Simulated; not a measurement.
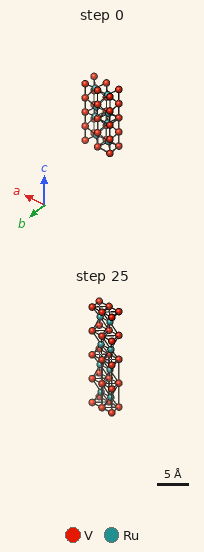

The structure of crystalline VRu (built on the nickel arsenide_194 type) (coarse preliminary run) before (top) and after (bottom) a relaxation, at one scale.

Style: ball-and-stick. Shown: the cell of the calculation, repeated 2 × 1 × 2 with one cell outlined, from a free direction.

Case: nickel arsenide type (P6_3/mmc, No. 194).

Level of theory: DFT PBE, scalar-relativistic, plane waves, PAW.

Input file:
```yaml
crystal:
  lattice:
    - [3.4763035763, 0.0, 0.0]
    - [-1.7381517882, 3.0105672084, 0.0]
    - [0.0, 0.0, 4.9661483827]
  atoms:
    - { symbol: V, position: [0.0, 0.0, 0.0] }
    - { symbol: V, position: [0.0, 0.0, 0.5] }
    - { symbol: Ru, position: [0.3333333333, 0.6666666667, 0.25] }
    - { symbol: Ru, position: [0.6666666667, 0.3333333333, 0.75] }
basis:
  ecutwfc: 420
kpoints:
  mp_grid: { grid: [6, 6, 4] }
hamiltonian:
  xc: pbe
scf:
  occupations: { method: gaussian, width: 0.1 }
  lower_state_search: "off"
output:
  forces: true
  stress: true
  eigenvalues: true
relax:
  adjacent_minimum: "off"
  f_tol: 0.04
  max_steps: 70
  cell: { stress_tol: 0.4 }
```

Run as
```bash
dft run input.yaml --threads 1 --pin off --max-ram 2560MiB --backend cpu --events-out ev --progress --plain --runs-dir out
```

Q: What changed between the two?

A: The atoms keep their places relative to the cell (all moves are under 0.005 Å). The volume changes by +5.5 %, with a = b 3.476 → 2.748 Å (−20.9 %), c 4.966 → 8.381 Å (+68.8 %). Some distances before and after: V1–V2 2.483 → 4.191 Å, V1–V1 3.476 → 2.748 Å, Ru3–Ru3 3.476 → 2.748 Å, V1–Ru3 2.360 → 2.628 Å. Near contacts open: V1–V2 (2.48 → 4.19 Å). Bond angles that change, for instance: V1–Ru3–V2 63.5° → 105.7°, Ru3–V1–Ru3 94.9° → 63.0°, V1–Ru3–V1 94.9° → 63.0°. The space group stays P6_3/mmc (No. 194). The energy falls by 789 meV per atom in 22 accepted moves (25 points after the start). All forces vanish by symmetry, so only the cell relaxes. The pressure goes from 45.72 to 0.10 GPa. At 3 points the geometry stayed and the basis and grid were re-selected for the new cell (energy shift of 74.8 meV per atom at most each time).

Cost: the PBE cell relaxation behind this (4 atoms in its input) took 73 s of wall time on one thread of Arm Neoverse V1, with a peak memory of 0.35 GiB. The host was shared, and the program was a development build.
